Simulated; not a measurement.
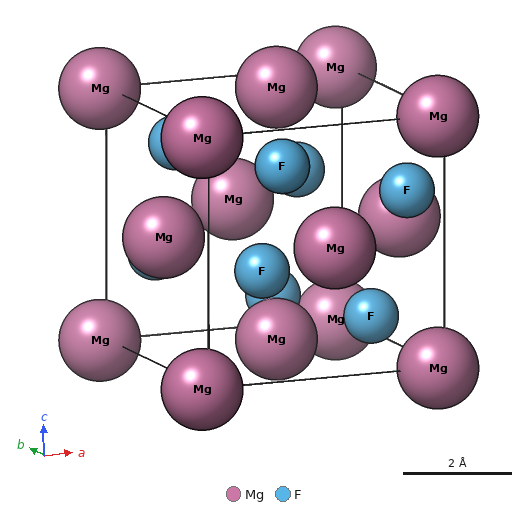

Crystal structure, spheres-only style, seen slightly off an axis. The simulation cell is outlined; an atom on or near a face, edge or corner is repeated at each equivalent position.

```
CELL_PARAMETERS angstrom
4.78371 0.00428 0.00000
0.00428 4.78707 0.00239
0.00000 0.00239 4.78997
ATOMIC_POSITIONS crystal
Mg 0.97176 0.00191 0.99704
Mg 0.53540 0.00233 0.51056
Mg 0.50418 0.50196 0.05428
Mg 0.03601 0.52648 0.49262
F 0.37311 0.33956 0.36799
F 0.14009 0.64510 0.83733
F 0.89997 0.13747 0.68256
F 0.63064 0.82668 0.15510
F 0.65750 0.65320 0.68533
F 0.83476 0.33798 0.15043
F 0.16384 0.90340 0.34823
F 0.37398 0.14404 0.82115
```

The numbers come from DFT, PAW plane waves, r2SCAN, using plane waves up to 500 eV, k-points on a 4×4×4 grid, Fermi-Dirac smearing of 0.1 eV, no spin polarisation. The pressure of the cell is 20 GPa.

### What are the atomic charges by Bader's partition?

Mg +1.79 e; F -0.90 e.

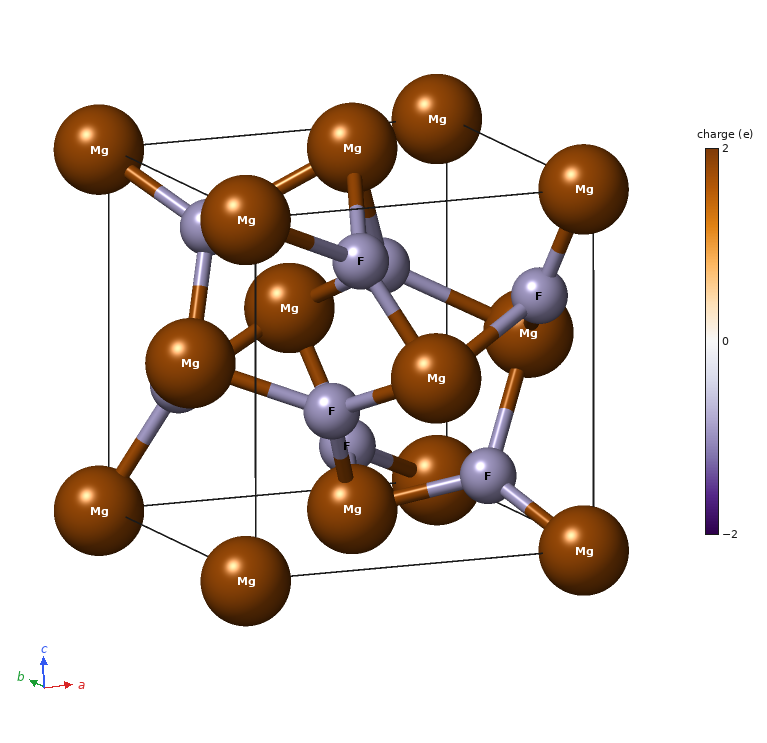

The atoms coloured by those charges.

About the cell: it is a generated cell, made by putting these elements into a known structure type (the compound may or may not exist in this form), with the atoms shaken, and it is unrelaxed. It was the input of a calculation with the program.

At this level of theory the cell isn't at rest (compressed, at 20 GPa and force components up to 4.1 eV/Å), so its distances can differ from those at equilibrium, the more so the softer the solid.

The run behind this (12 atoms in its input) took 2.2 min of wall time on one thread (processor not recorded). The program was a development build.
